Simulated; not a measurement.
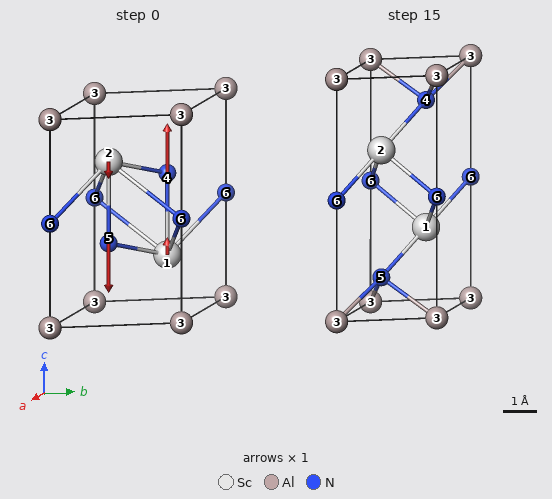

The structure of solid Sc2AlN3 (a generated structure, set up in P-3m1) (coarse preliminary run) before (left) and after (right) a relaxation, at one scale. The red arrows give the displacements (the part carried along by the change of the cell is left out), at their true length.

A ball-and-stick model of the cell of the calculation, seen slightly off an axis.

Theory: DFT PBE, scalar-relativistic, plane waves, PAW. Set-up: plane-wave cutoff 420 eV; k-point mesh 6 × 6 × 4; occupations gaussian; smearing width 0.1 eV; no spin polarisation; cell and atoms relaxed; force threshold 0.04 eV/Å; at most 70 steps.

Question: Summarise the run.

Answer: Over 13 accepted moves (15 points after the start) the energy falls by 2481 meV per atom. Largest force component: 4.1 eV/Å at the start, 0.0091 eV/Å at the end. The pressure goes from −15.26 to −0.04 GPa. The SCF was repeated twice at an unchanged geometry on a basis and grid sized afresh for the cell, which shifted the energy by 5.1 meV per atom at most. The largest moves relative to the cell, 1.55 Å, are those of N4 and N5. N4 goes along +c. Largest moves by element: N 1.55 Å, Sc 0.55 Å. Al stays in place. Cell: a = b 4.071 → 3.103 Å (−23.8 %), c 6.485 → 7.544 Å (+16.3 %). Volume −32.4 %. Among the contacts that change: Sc1–N4 2.541 → 3.958 Å, Al3–N4 3.295 → 2.121 Å, Sc1–Sc1 4.071 → 3.103 Å, Sc1–Sc2 3.982 → 3.192 Å. New near contacts form: Al3–N4 (3.29 → 2.12 Å), Al3–N5 (3.29 → 2.12 Å). Near contacts open: Sc1–N4 (2.54 → 3.96 Å), Sc2–N5 (2.54 → 3.96 Å). Among the angles between lasting bonds that change: N5–Sc1–N6 129.7° → 179.9°, N5–Sc1–N6 56.5° → 91.6°, Sc1–N5–Sc1 112.7° → 88.5°. The space group stays P-3m1 (No. 164).

Limits of the set-up: without a dispersion correction the spacing of layers or molecules that only dispersion holds together is unreliable.

Timing: the PBE cell relaxation behind this (6 atoms in its input) needed 55 s on one thread of Arm Neoverse V2, with a peak memory of 0.38 GiB. Command: `dft run input.yaml --threads 1 --pin off --max-ram 2560MiB --backend cpu --events-out ev --progress --plain --runs-dir out`. The host was shared, and the program was a development build.
